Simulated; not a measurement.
The input:

```
crystal:
  lattice:
    - [0.0, 2.5810353737, 2.5810353737]
    - [2.6455612581, 0.0, 2.5810353737]
    - [2.6455612581, 2.5810353737, 0.0]
  atoms:
    - { symbol: Be, position: [0.0, 0.0, 0.0] }
    - { symbol: Se, position: [0.25, 0.25, 0.25] }
kpoints:
  mp_grid: { grid: [6, 6, 6] }
  band_path:
    path:
      - [0.0, 0.0, 0.0]
      - [-0.5, -0.5, 0.0]
      - [-0.375, -0.375, 0.25]
      - [-0.375, 0.0, 0.375]
      - [0.0, 0.0, 0.5]
      - [-0.5, -0.25, 0.25]
    npoints: 1
hamiltonian:
  xc: hse06
scf:
  occupations: { method: fixed }
  n_extra_bands: 4
output:
  forces: true
  stress: true
  eigenvalues: true
```

What will the density of states look like?

There is a gap; over the k points computed it is 3.44 eV (indirect; the smallest direct gap is 5.13 eV). The upper group of valence states starts about 6.1 eV under the valence-band top, with a gap beneath it; it holds about 6 electrons a cell.

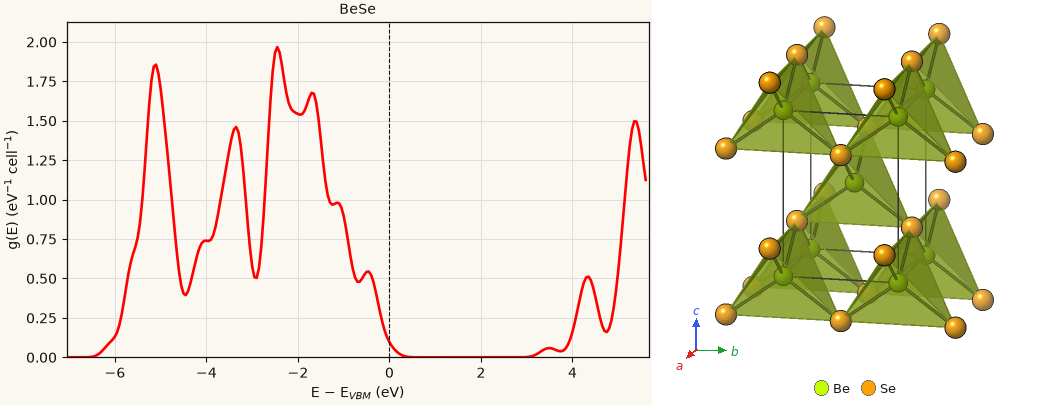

Density of states, beside the structure. Energies are counted from the top of the valence band. The curve is built from the levels of the k mesh with Gaussians 0.4 eV wide, which also blur the band edges.

Cost: the HSE06 single point behind this (2 atoms in its input) needed 16 s of wall time on 2 threads (processor not recorded). The program was a development build.
